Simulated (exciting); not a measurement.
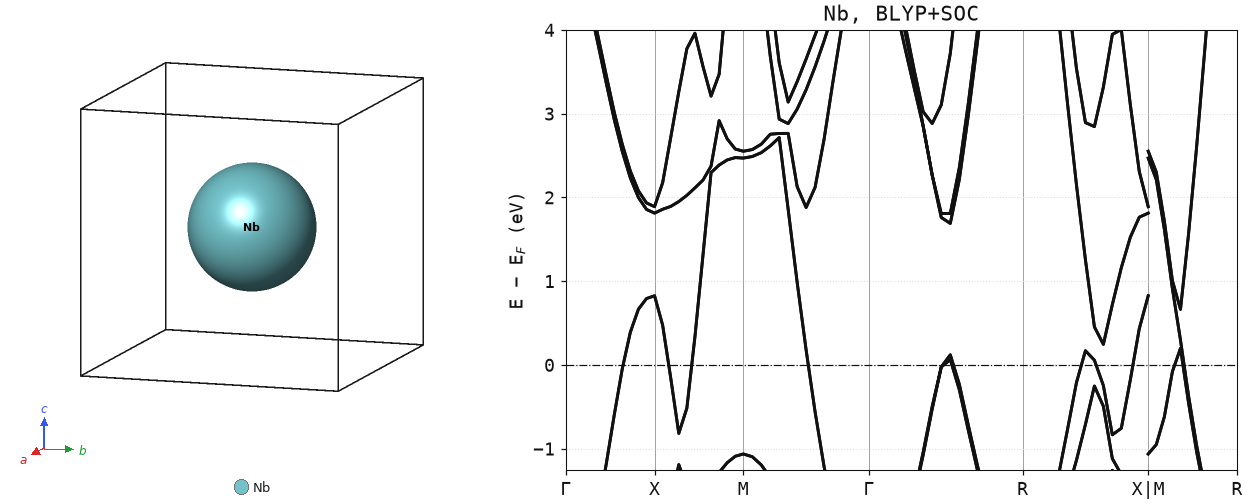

Band structure, beside the structure. Energies are counted from the Fermi level.

System: simple cubic Nb, space group Pm-3m, 1 atom in the cell; cubic a = 2.720 Å.

Method: BLYP, all-electron LAPW+lo, shipped species files, valence relativity iora*, spin-orbit coupling, no magnetisation, 10×10×10 k mesh, Fermi-Dirac smearing of 0.14 eV (exciting sodium).

Q: Metal, semiconductor or insulator?

A: A metal: bands cross the Fermi level along this path.

The cell was built by a generator and needn't be a form met in nature. Bands are joined in order of energy, so crossings between the computed points show as kinks or gaps.

The BLYP band structure with spin-orbit coupling behind this took 2.6 min of wall time on one thread of Arm Neoverse V2. The host was shared, so the time is rough.
